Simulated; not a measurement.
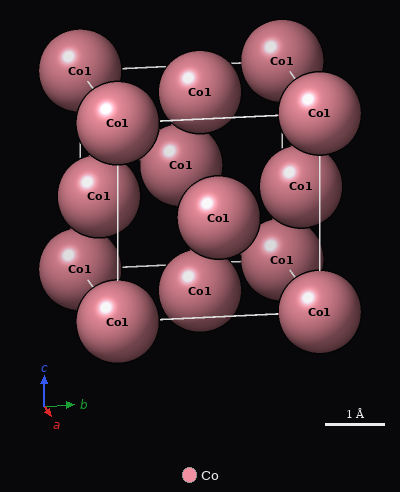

The structure as given in the input (spheres-only view of the cell 4 times as large as that of the calculation, set on its symmetry axes, seen slightly off an axis; atoms are numbered from 1 in the order of the input).

# Two runs on Co

System: Co (1 atom in the cell).
Method of run A: DFT PBE, scalar-relativistic, plane waves, PAW, spin-polarised.

The structure was made by a generator; it need not be a known phase. Text and figures count atoms from 1; the logs count them from 0 in places.

### Input, run A
```yaml
crystal:
  lattice:
    - [0.0, 1.7605739212, 1.7605739212]
    - [1.7605739212, 0.0, 1.7605739212]
    - [1.7605739212, 1.7605739212, 0.0]
  atoms:
    - { symbol: Co, position: [0.0, 0.0, 0.0], spin: 1.98 }
basis:
  ecutwfc: 420
  ecutrho_ratio: 4
kpoints:
  mp_grid: { grid: [10, 10, 10] }
hamiltonian:
  xc: pbe
scf:
  occupations: { method: gaussian, width: 0.05 }
output:
  forces: true
  stress: true
  eigenvalues: true
  populations: true
magnetization:
  spin_polarized: true
```

Hardware: 4 threads of an x86-64 CPU, shared host.

### Output, shortened to warnings, some set-up lines, iterations and results (run A)
```
Basis set: ecut = 420 eV, 181 PW (Γ), exchange–correlation on 36×36×36 points (8 copies of the dense FFT grid, shifted against one another)
Symmetry: 48 space group operations
k-points: 47 of 1000
Initial density: superposition of atomic densities (chi_scale 0.1, normalization cell)
[...]
SCF iter   1: F=—  HF=-5125.894796 eV  |F-HF|=—  |Δ(HF+E_count)|=         —  Δρ=9.02e-2 (↑6.02e-2 ↓9.02e-2)  dr2=1.39e0  dr2_m=3.80e-2  M=1.746 μB ∫|m|=1.822 μB  β_m=0.30  …
SCF iter   2: F=—  HF=-5125.364929 eV  |F-HF|=—  |Δ(HF+E_count)|=   5.30e-1  Δρ=4.18e-2 (↑4.18e-2 ↓1.40e-2)  dr2=1.22e-1  dr2_m=3.38e-2  M=1.746 μB ∫|m|=1.834 μB  β_m=0.27  …
SCF iter   3: F=—  HF=-5125.618890 eV  |F-HF|=—  |Δ(HF+E_count)|=   2.54e-1  Δρ=2.11e-2 (↑2.11e-2 ↓1.09e-2)  dr2=1.08e-2  dr2_m=2.18e-2  M=1.746 μB ∫|m|=1.839 μB  β_m=0.62  …
SCF iter   4: F=—  HF=-5126.106865 eV  |F-HF|=—  |Δ(HF+E_count)|=   4.88e-1  Δρ=1.50e-2 (↑1.50e-2 ↓8.04e-3)  dr2=3.49e-2  dr2_m=1.64e-3  M=1.734 μB ∫|m|=1.860 μB  β_m=0.81  …
SCF iter   5: F=—  HF=-5126.142340 eV  |F-HF|=—  |Δ(HF+E_count)|=   3.55e-2  Δρ=1.88e-3 (↑1.88e-3 ↓8.54e-4)  dr2=4.28e-4  dr2_m=3.64e-5  M=1.731 μB ∫|m|=1.868 μB  β_m=0.74  …
SCF iter   6: F=—  HF=-5126.142242 eV  |F-HF|=—  |Δ(HF+E_count)|=   9.76e-5  Δρ=2.70e-4 (↑1.63e-4 ↓2.70e-4)  dr2=7.53e-6  dr2_m=2.25e-6  M=1.731 μB ∫|m|=1.868 μB  β_m=0.87  …
SCF iter   7: F=—  HF=-5126.142259 eV  |F-HF|=—  |Δ(HF+E_count)|=   1.67e-5  Δρ=5.47e-5 (↑5.47e-5 ↓2.00e-5)  dr2=1.98e-7  dr2_m=1.04e-7  M=1.731 μB ∫|m|=1.868 μB  β_m=0.84  …
SCF iter   8: F=—  HF=-5126.142259 eV  |F-HF|=—  |Δ(HF+E_count)|=   1.37e-9  Δρ=1.23e-5 (↑1.23e-5 ↓9.77e-6)  dr2=2.84e-8  dr2_m=9.45e-10  M=1.731 μB ∫|m|=1.868 μB  β_m=0.92  …
SCF iter   9: F=-5126.142259 eV  HF=-5126.142259 eV  |F-HF|=4.73e-11  |Δ(HF+E_count)|=   3.45e-9  Δρ=2.21e-6 (↑1.39e-6 ↓2.21e-6)  dr2=2.99e-10  dr2_m=1.23e-10  M=1.731 μB …
SCF 1 converged in 9 iterations: F = -5126.142259 eV  dr2 = 2.99e-10
SCF converged after 9 iterations
Magnetization: 1.7313 μB (9.3656 up, 7.6344 down)
Absolute magnetization: 1.8684 μB (∫|ρ↑−ρ↓|, with the PAW one-centre terms)
Spin contamination: 0.0256 ħ² per cell (⟨S²⟩ above its minimum at these occupations)
Per-site moments (μB) at R_I (Å): [(1.7945124683485645, 1.0270538507300861)]
Free energy (F): -5126.142259 eV
Harris-Foulkes:  -5126.142259 eV  (|F-HF|=4.73e-11)
Internal energy: -5126.140689 eV  (E = F + TS)
E sigma→0 (E₀):  -5126.141474 eV
Entropy (-TS):   -0.001570 eV (-1.570 meV/atom)
Fermi energy:    18.661565 eV
--- Per-component energies (eV) ---
  E_band       = -246.335706
  E_kinetic    = 453.346449
  E_local      = -2840.088824  (includes V_loc(G=0)·N_el)
  E_nonlocal   = 454.090959
  E_hartree    = 1189.893845
  E_xc         = -158.967221
  E_vxc        = -205.132908  (∫ρ·V_xc dr)
  E_paw        = -1515.087524  (= ΣΔE_a)
  E_vpaw       = -488.340273  (= ΣTr[D̂ρ^β])
  E_aug_tail   = 0.000107  (compensation charges beyond the density's cutoff)
  E_ewald      = -2709.328479
  E_smearing   = -0.001570  (= −TS)
  E_closure    = 0.000000  (closes the sum)
  Σ components = -5126.142259   (vs F -5126.142259, Δ=0.00e0)
--- Forces (eV/Å), atoms counted from 1 ---
  atom   1  Co    -0.00000000     0.00000000     0.00000000
  max |Σ_I F_I| component: 2.47e-31 eV/Å
--- Stress (GPa, compression-positive) ---
        1.180569       0.000000       0.000000
        0.000000       1.180569       0.000000
        0.000000      -0.000000       1.180569
  P = ⅓ Tr σ = 1.1806 GPa (11.806 kbar)
--- Löwdin populations: 1 site ---
  site symbol       q [e]    m [muB]
     0     Co     16.7729     1.7944
  spilling = 0.013356 (of n_electrons = 17.000000)
```

For run B the input was changed thus:
```diff
-    - [0.0, 1.7605739212, 1.7605739212]
-    - [1.7605739212, 0.0, 1.7605739212]
-    - [1.7605739212, 1.7605739212, 0.0]
+    - [0.0, 1.7708472648, 1.7708472648]
+    - [1.7708472648, 0.0, 1.7708472648]
+    - [1.7708472648, 1.7708472648, 0.0]
-    - { symbol: Co, position: [0.0, 0.0, 0.0], spin: 1.98 }
+    - { symbol: Co, position: [0.0, 0.0, 0.0], spin: 1.5 }
```

How does run B compare with run A?

With the same functional and potentials, run B lies 0.9 meV per atom higher. The pressure goes from 1.18 to −2.60 GPa. The volume per atom goes from 10.91 to 11.11 Å³. The number of SCF iterations is the same. The plane waves at Γ go from 181 to 229.

### Output, shortened to warnings, some set-up lines, iterations and results (run B)
```
Basis set: ecut = 420 eV, 229 PW (Γ), exchange–correlation on 36×36×36 points (8 copies of the dense FFT grid, shifted against one another)
Symmetry: 48 space group operations
k-points: 47 of 1000
Initial density: superposition of atomic densities (chi_scale 0.1, normalization cell)
[...]
SCF iter   1: F=—  HF=-5125.935576 eV  |F-HF|=—  |Δ(HF+E_count)|=         —  Δρ=1.50e-1 (↑1.43e-2 ↓1.50e-1)  dr2=1.33e0  dr2_m=6.24e-1  M=1.746 μB ∫|m|=1.823 μB  β_m=0.30  …
SCF iter   2: F=—  HF=-5125.410149 eV  |F-HF|=—  |Δ(HF+E_count)|=   5.25e-1  Δρ=8.44e-2 (↑8.44e-2 ↓3.78e-2)  dr2=1.21e-1  dr2_m=3.74e-1  M=1.746 μB ∫|m|=1.836 μB  β_m=0.32  …
SCF iter   3: F=—  HF=-5125.761468 eV  |F-HF|=—  |Δ(HF+E_count)|=   3.51e-1  Δρ=4.34e-2 (↑4.34e-2 ↓4.13e-2)  dr2=1.69e-3  dr2_m=1.81e-1  M=1.746 μB ∫|m|=1.846 μB  β_m=0.53  …
SCF iter   4: F=—  HF=-5126.052937 eV  |F-HF|=—  |Δ(HF+E_count)|=   2.91e-1  Δρ=2.66e-2 (↑2.66e-2 ↓9.30e-3)  dr2=1.93e-2  dr2_m=3.21e-2  M=1.734 μB ∫|m|=1.859 μB  β_m=0.63  …
SCF iter   5: F=—  HF=-5126.136196 eV  |F-HF|=—  |Δ(HF+E_count)|=   8.33e-2  Δρ=7.04e-3 (↑7.04e-3 ↓2.32e-3)  dr2=1.59e-3  dr2_m=2.14e-3  M=1.734 μB ∫|m|=1.872 μB  β_m=0.73  …
SCF iter   6: F=—  HF=-5126.141380 eV  |F-HF|=—  |Δ(HF+E_count)|=   5.18e-3  Δρ=4.94e-4 (↑4.94e-4 ↓4.47e-4)  dr2=3.26e-7  dr2_m=2.22e-5  M=1.734 μB ∫|m|=1.876 μB  β_m=0.83  …
SCF iter   7: F=—  HF=-5126.141402 eV  |F-HF|=—  |Δ(HF+E_count)|=   2.13e-5  Δρ=1.08e-4 (↑1.04e-4 ↓1.08e-4)  dr2=2.56e-6  dr2_m=3.84e-8  M=1.734 μB ∫|m|=1.876 μB  β_m=0.92  …
SCF iter   8: F=—  HF=-5126.141401 eV  |F-HF|=—  |Δ(HF+E_count)|=   3.21e-7  Δρ=1.25e-5 (↑8.29e-6 ↓1.25e-5)  dr2=1.50e-8  dr2_m=2.76e-9  M=1.734 μB ∫|m|=1.876 μB  β_m=0.96  …
SCF iter   9: F=-5126.141401 eV  HF=-5126.141401 eV  |F-HF|=1.00e-8  |Δ(HF+E_count)|=   6.30e-9  Δρ=7.31e-6 (↑7.31e-6 ↓6.74e-6)  dr2=1.31e-8  dr2_m=5.71e-11  M=1.734 μB …
SCF 1 converged in 9 iterations: F = -5126.141401 eV  dr2 = 1.31e-8
SCF converged after 9 iterations
Magnetization: 1.7338 μB (9.3669 up, 7.6331 down)
Absolute magnetization: 1.8763 μB (∫|ρ↑−ρ↓|, with the PAW one-centre terms)
Spin contamination: 0.0267 ħ² per cell (⟨S²⟩ above its minimum at these occupations)
Per-site moments (μB) at R_I (Å): [(1.7994521721752448, 1.0330469402432272)]
Free energy (F): -5126.141401 eV
Harris-Foulkes:  -5126.141401 eV  (|F-HF|=1.00e-8)
Internal energy: -5126.139883 eV  (E = F + TS)
E sigma→0 (E₀):  -5126.140642 eV
Entropy (-TS):   -0.001518 eV (-1.518 meV/atom)
Fermi energy:    18.283041 eV
--- Per-component energies (eV) ---
  E_band       = -252.510922
  E_kinetic    = 452.811957
  E_local      = -2864.994458  (includes V_loc(G=0)·N_el)
  E_nonlocal   = 454.153482
  E_hartree    = 1199.318518
  E_xc         = -158.766755
  E_vxc        = -204.859093  (∫ρ·V_xc dr)
  E_paw        = -1515.052022  (= ΣΔE_a)
  E_vpaw       = -488.251918  (= ΣTr[D̂ρ^β])
  E_aug_tail   = 0.000052  (compensation charges beyond the density's cutoff)
  E_ewald      = -2693.610657
  E_smearing   = -0.001518  (= −TS)
  E_closure    = -0.000000  (closes the sum)
  Σ components = -5126.141401   (vs F -5126.141401, Δ=0.00e0)
--- Forces (eV/Å), atoms counted from 1 ---
  atom   1  Co    -0.00000000     0.00000000     0.00000000
  max |Σ_I F_I| component: 1.56e-31 eV/Å
--- Stress (GPa, compression-positive) ---
       -2.595501       0.000000      -0.000000
        0.000000      -2.595501      -0.000000
       -0.000000       0.000000      -2.595501
  P = ⅓ Tr σ = -2.5955 GPa (-25.955 kbar)
--- Löwdin populations: 1 site ---
  site symbol       q [e]    m [muB]
     0     Co     16.7720     1.7986
  spilling = 0.013409 (of n_electrons = 17.000000)
```

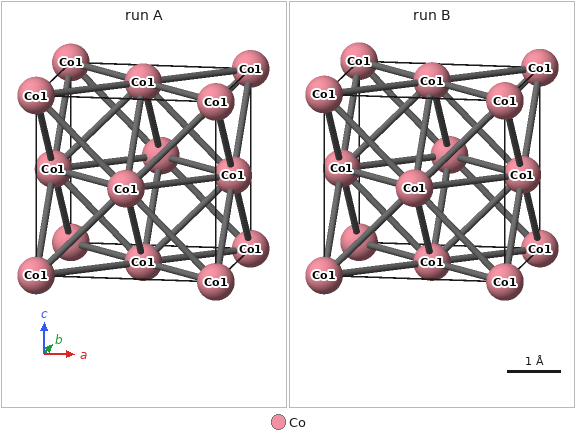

The two input geometries at one scale (ball-and-stick view of the cell 4 times as large as that of the calculation, set on its symmetry axes, seen slightly off an axis). The atoms keep their places relative to the cell (all moves are under 0.005 Å). The drawn cell changes as follows: a = b = c 3.521 → 3.542 Å (+0.6 %); the volume changes by +1.8 %. Among the contacts that change: Co1–Co1 2.490 → 2.504 Å.

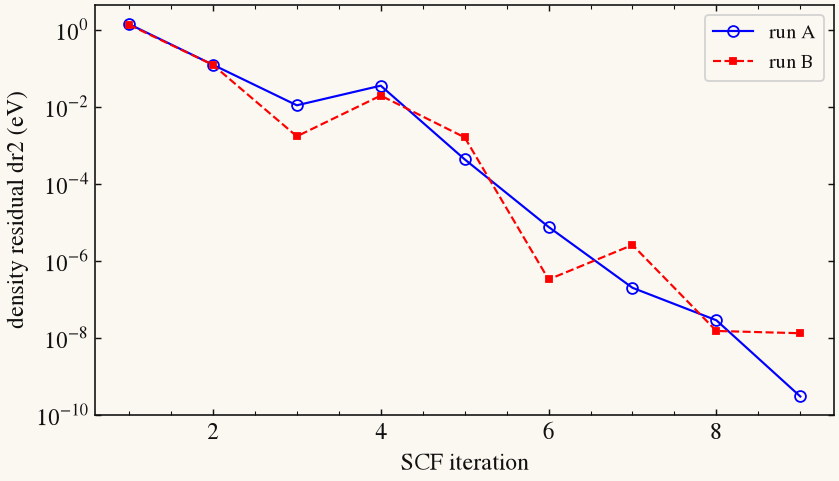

Convergence of the two runs: density residual dr2 against the SCF iteration. Run A takes 9 iterations in all, and run B takes 9.

### The two runs side by side

| quantity | run A | run B |
| --- | --- | --- |
| outcome | converged | converged |
| free energy per atom (eV) | −5126.1423 | −5126.1414 |
| energy per atom, smearing taken to zero (eV) | −5126.1415 | −5126.1406 |
| gap on the mesh (eV) | 0.00 | 0.00 |
| net moment of the cell (μB) | 1.73 | 1.73 |
| absolute moment of the cell (μB) | 1.87 | 1.88 |
| pressure (GPa) | 1.18 | −2.60 |
| volume per atom (Å³) | 10.91 | 11.11 |
| largest force (eV/Å) | 0.000 | 0.000 |
| SCF iterations | 9 | 9 |
| irreducible k-points | 47 | 47 |
| plane waves at Γ | 181 | 229 |
| wall time (shared host) | 0.64 s | 0.7 s |
